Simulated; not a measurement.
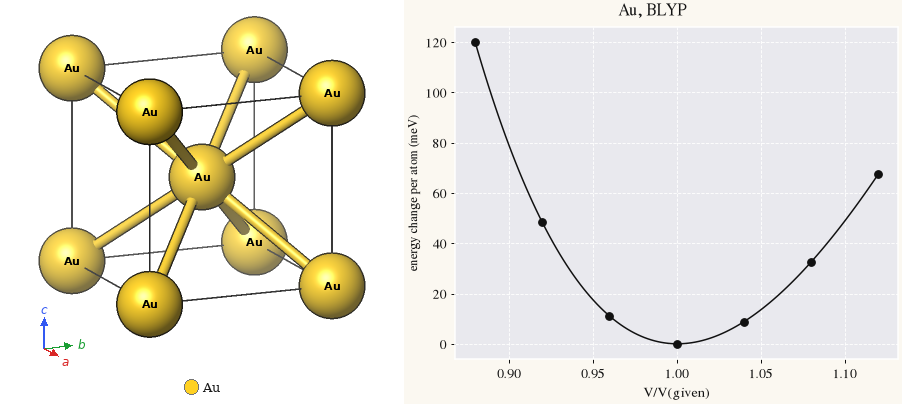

How it was computed, with an electronic-structure code: plane-wave DFT, scalar-relativistic PAW made under PBE with cores redone for the functional, no dispersion; the given relaxed cell is scaled uniformly, energy at zero smearing counts from the unscaled cell, pressure at the given Fermi-Dirac smearing is positive in compression. Level: BLYP, no spin polarisation.

- wave cutoff: 420 eV
- smearing width: 0.1 eV
- k mesh: 15×15×15

Structure:
```cif
data_structure
_symmetry_space_group_name_H-M 'P 1'
_symmetry_Int_Tables_number 1
_cell_length_a 2.9394
_cell_length_b 2.9394
_cell_length_c 2.9394
_cell_angle_alpha 109.471
_cell_angle_beta 109.471
_cell_angle_gamma 109.471
_cell_volume 19.55
loop_
_atom_site_label
_atom_site_type_symbol
_atom_site_fract_x
_atom_site_fract_y
_atom_site_fract_z
_atom_site_occupancy
Au1 Au 0.00000 0.00000 0.00000 1
```

Figure. Energy change per atom against V/V(given) for Au, space group Im-3m (No. 229). The conventional cell is drawn beside the plot.

V(given) is 19.55 Å³/atom.

A third-order Birch–Murnaghan fit gives V0 = 19.56 Å³/atom, B0 = 101 GPa and B′ = 6.0. The energy change per atom is 120 meV at V/V(given) 0.88 and 67 meV at 1.12; the lowest computed point is at V/V(given) 1.00 (0 meV), and no other minimum shows.

Cost: 7 timed runs behind this (BLYP equation of state) took 0.53 to 0.88 s of wall time each (median 0.58 s), on 2 threads (processor not recorded). The program was a development build.
